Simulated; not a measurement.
Take the following structure.

Space group I4/mmm (No. 139). a = 3.674 Å, b = 3.674 Å, c = 6.219 Å, α = 90.00°, β = 90.00°, γ = 90.00°
| atom | site | symmetry | x | y | z |
| --- | --- | --- | --- | --- | --- |
| Tb | 2a | 4/mmm | 0.0000 | 0.0000 | 0.0000 |
| C | 4e | 4mm | 0.0000 | 0.0000 | 0.3954 |

Q: Describe what this structure looks like.

A: Formula: TbC2. The structure has I4/mmm (No. 139) symmetry and a body-centred tetragonal lattice. In the cell are 2 Tb, 4 C, which makes 2 formula units. Around each Tb lie ten C at 2.46 to 2.68 Å. C is surrounded by five Tb and one C (2.46 to 2.68 Å to Tb, 1.30 Å to C). The bonds build a three-dimensional framework.

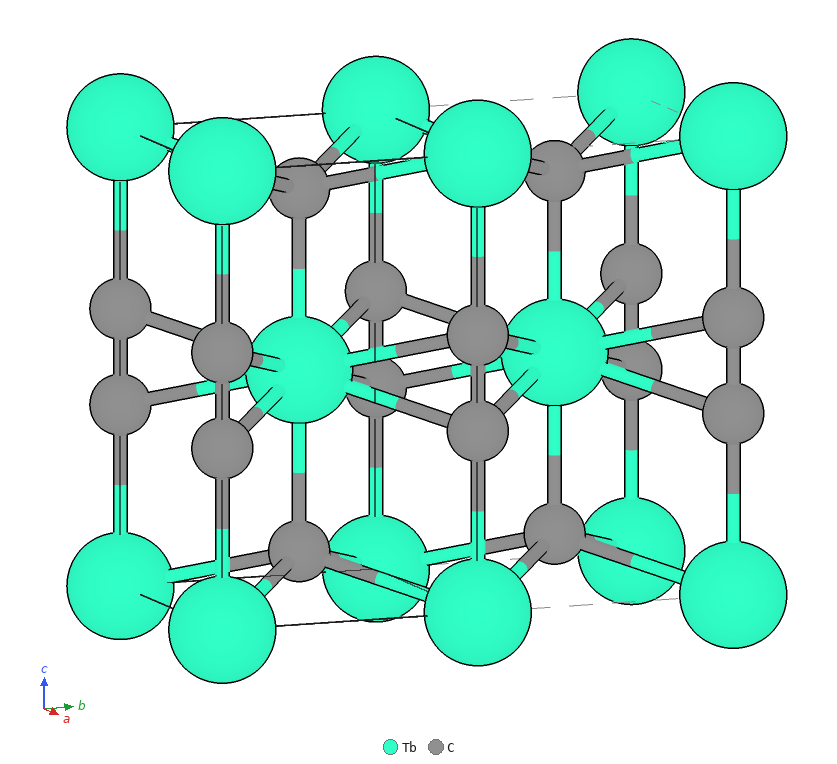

Ball-and-stick representation of a periodic structure, projected slightly off an axis. The picture spans 1×2×1 cells, one conventional unit cell being drawn with solid lines.

The structure comes from a structure type known for this compound. Earlier steps of the study, as a rule a relaxation of our own, may have changed the cell and positions, so they can lie some per cent off the listed ones. It was the input of a calculation with the program.

The PBEsol+U single point behind this (6 atoms in its input) took 21 s (wall time) on 4 threads of Arm Neoverse V1, with a peak memory of 1.2 GiB. Launch command: `dft run input.yaml --threads 4 --pin off --max-ram 9216MiB --backend cpu --events-out ev --progress --plain --runs-dir out`. The host was shared, and the program was a development build.
